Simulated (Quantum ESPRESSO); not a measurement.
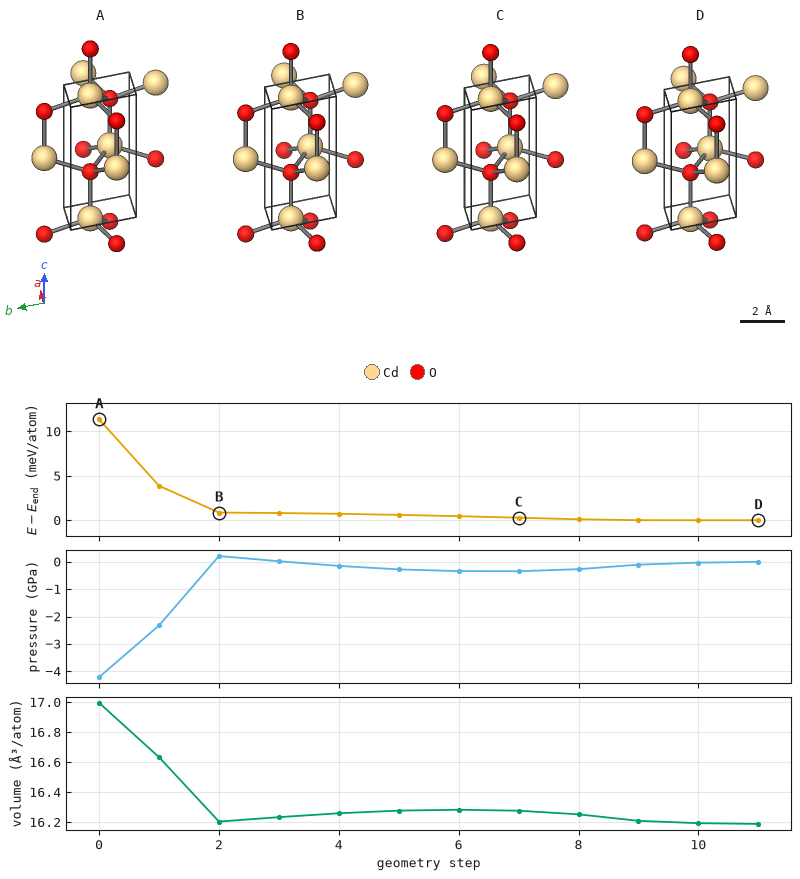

Frames of a relaxation of solid CdO (a generated structure, set up in P6_3mc), marked on the history of the run. The picture is a ball-and-stick view of the cell of the calculation, seen from a free direction.

The run lets cell and atoms move.

Method: Kohn-Sham DFT of a periodic cell, PBEsol, GBRV 1.5 PBEsol (Quantum ESPRESSO).

The input:
```
&CONTROL
  calculation = 'vc-relax'
  prefix = 'pwscf'
  outdir = './tmp'
  pseudo_dir = './pseudo'
  tprnfor = .true.
  tstress = .true.
  disk_io = 'low'
  nstep = 40
  forc_conv_thr = 0.0004
  etot_conv_thr = 1d-05
/
&SYSTEM
  ibrav = 0
  nat = 4
  ntyp = 2
  ecutwfc = 45
  ecutrho = 360
  nbnd = 26
  occupations = 'smearing'
  smearing = 'fd'
  degauss = 0.00367493
/
&ELECTRONS
  conv_thr = 8d-10
  electron_maxstep = 120
  mixing_beta = 0.5
/
&IONS
  ion_dynamics = 'bfgs'
/
&CELL
  cell_dynamics = 'bfgs'
  press = 0
  press_conv_thr = 0.3
/
ATOMIC_SPECIES
Cd   112.4140 cd_pbesol_v1.uspp.F.UPF
O     15.9990 o_pbesol_v1.2.uspp.F.UPF
CELL_PARAMETERS angstrom
   3.6600000000    0.0000000000    0.0000000000
  -1.8300000000    3.1696529779    0.0000000000
   0.0000000000    0.0000000000    5.8600000000
ATOMIC_POSITIONS crystal
Cd     0.3333333333    0.6666666667    0.0000000000
Cd     0.6666666667    0.3333333333    0.5000000000
O      0.3333333333    0.6666666667    0.3800000000
O      0.6666666667    0.3333333333    0.8800000000
K_POINTS automatic
8 8 5 0 0 0
```

Launched with:
```bash
OMP_NUM_THREADS=1 pw.x -in pw.in > pw.out
```

Q: What happens along the run?

A: The largest moves relative to the cell, 0.036 Å, are those of Cd and O atoms. Largest moves by element: Cd 0.036 Å, O 0.036 Å. Cell: a = b 3.660 → 3.641 Å (−0.5 %), c 5.860 → 5.639 Å (−3.8 %). Volume −4.7 %. Among the contacts that change: Cd–O 2.227 → 2.188 Å, Cd–O 2.227 → 2.215 Å. Among the angles between lasting bonds that change: O–Cd–O 108.4° → 106.0°, Cd–O–Cd 108.4° → 106.0°, O–Cd–O 110.5° → 112.7°. The space group stays P6_3mc (No. 186). Over 11 geometry steps the energy falls by 11.4 meV per atom. Largest force component: 0.051 eV/Å at the start, 0.00039 eV/Å at the end. Pressure: −4.21 GPa at the start and 0.00 GPa at the end. From step 0 to 2: volume −4.7 %, energy −10.5 meV per atom. From step 2 to 7: Cd and O atoms move most (0.02 Å), volume +0.4 %, energy −0.6 meV per atom. From step 7 to 11: Cd and O atoms move most (0.02 Å), volume −0.5 %, energy −0.3 meV per atom.

```json
{"step": "0", "E − E(0), meV/atom": "0.00", "largest force component, eV/Å": "0.0510", "pressure, GPa": "-4.21", "volume, Å³/atom": "16.995"}
{"step": "1", "E − E(0), meV/atom": "-7.49", "largest force component, eV/Å": "0.0463", "pressure, GPa": "-2.33", "volume, Å³/atom": "16.633"}
{"step": "2", "E − E(0), meV/atom": "-10.50", "largest force component, eV/Å": "0.0336", "pressure, GPa": "0.21", "volume, Å³/atom": "16.204"}
{"step": "3", "E − E(0), meV/atom": "-10.55", "largest force component, eV/Å": "0.0323", "pressure, GPa": "0.02", "volume, Å³/atom": "16.233"}
{"step": "4", "E − E(0), meV/atom": "-10.64", "largest force component, eV/Å": "0.0282", "pressure, GPa": "-0.15", "volume, Å³/atom": "16.259"}
{"step": "5", "E − E(0), meV/atom": "-10.76", "largest force component, eV/Å": "0.0219", "pressure, GPa": "-0.28", "volume, Å³/atom": "16.277"}
{"step": "6", "E − E(0), meV/atom": "-10.91", "largest force component, eV/Å": "0.0151", "pressure, GPa": "-0.34", "volume, Å³/atom": "16.283"}
{"step": "7", "E − E(0), meV/atom": "-11.08", "largest force component, eV/Å": "0.0082", "pressure, GPa": "-0.35", "volume, Å³/atom": "16.276"}
{"step": "8", "E − E(0), meV/atom": "-11.26", "largest force component, eV/Å": "0.0022", "pressure, GPa": "-0.27", "volume, Å³/atom": "16.252"}
{"step": "9", "E − E(0), meV/atom": "-11.36", "largest force component, eV/Å": "0.0008", "pressure, GPa": "-0.11", "volume, Å³/atom": "16.209"}
{"step": "10", "E − E(0), meV/atom": "-11.36", "largest force component, eV/Å": "0.0004", "pressure, GPa": "-0.03", "volume, Å³/atom": "16.193"}
{"step": "11", "E − E(0), meV/atom": "-11.36", "largest force component, eV/Å": "0.0004", "pressure, GPa": "0.00", "volume, Å³/atom": "16.188"}
```

The PBEsol cell relaxation behind this (4 atoms in its input) took 4.3 min of wall time on one thread of Intel Xeon 6975P-C (Granite Rapids). The host was shared with other jobs. Quantum ESPRESSO was version 7.5.
